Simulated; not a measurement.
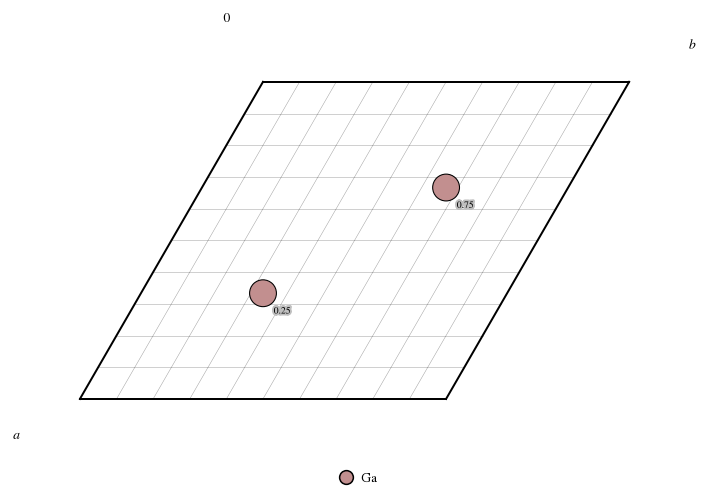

Plan of a unit cell projected along c (a down the page, b across); the numbers are heights as fractions of c, and atoms on the cell's edges are repeated. The grid marks tenths of a and b. Source: coordinates from a relaxation at fixed volume with the program, DFT r2SCAN, scalar-relativistic, plane waves, PAW; the starting structure was generated, so it need not be a known form of this composition. Geometry calculated from the standardised cell; symmetry tolerance 0.002 Å.

a = 2.946 Å, b = 2.946 Å, c = 4.772 Å, α = 90.00°, β = 90.00°, γ = 120.00°.

What does the cell contain?

Answer. 2 Ga: Ga, Z = 2.

Give the fractional coordinates of all atoms, to two places.

Answer.
```json
{"atom": "Ga", "x": "0.33", "y": "0.67", "z": "0.75"}
{"atom": "Ga", "x": "0.67", "y": "0.33", "z": "0.25"}
```

Cost: the r2SCAN fixed-volume relaxation behind this (2 atoms in its input) took 10 s (wall time) on 2 threads (processor not recorded). The program was a development build.
